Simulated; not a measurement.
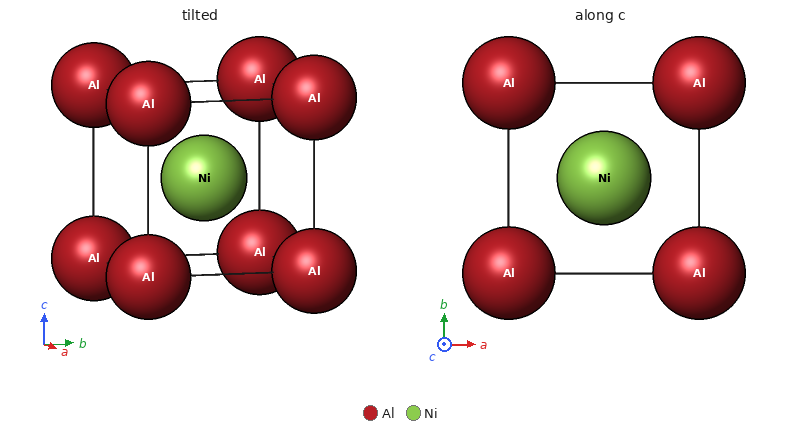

View slightly off an axis and along the c axis, drawn as a spheres-only model. The parallelepiped is the conventional unit cell.

AlNi, caesium chloride (CsCl, B2) type, space group Pm-3m (No. 221), a = 2.893 Å, b = 2.893 Å, c = 2.893 Å, α = 90.00°, β = 90.00°, γ = 90.00°. Origin of the cell: a structure type filled with these elements by a generator (whether the compound takes this form wasn't checked). Earlier steps of the study may have refined or changed the cell and positions. A calculation with the program used it as input.

This one geometry was computed with an electronic-structure code (DFT, plane waves, PAW) at three levels of theory: r2SCAN, PBE and LDA.

Which level gives the highest pressure at this volume, and what does that say about its equilibrium volume?

Answer. Highest: PBE (0.0 GPa), which points to the largest equilibrium volume. Lowest, with the smallest volume: LDA (-10.3 GPa). Levels within 0.5 GPa of each other can't be told apart.

How does the band gap change with the level of theory?

Answer. All levels give a metal.

Collect the results in a table.

Answer.
| level | cutoff (eV) | k-mesh of the run's cell | gap (eV) | pressure (GPa) |
| --- | --- | --- | --- | --- |
| r2SCAN | 500 | 20×20×20 | metal | -5.1 |
| PBE | 420 | 20×20×20 | metal | 0.0 |
| LDA | 420 | 20×20×20 | metal | -10.3 |

Gaps are taken on the k-mesh, the band path or extra points of each run.

Wall time of the runs with 2 atoms in the input: PBE single point, 31 s; LDA single point, 32 s; r2SCAN single point, 58 s. They ran on one thread of Intel Xeon at 2.7 GHz. Launch command: `dft run input.yaml --threads 1 --pin off --max-ram 2560MiB --backend cpu --events-out ev --progress --plain --runs-dir out`. This isn't a like-for-like benchmark. The hosts were shared, so the times are rough. The program was a development build.
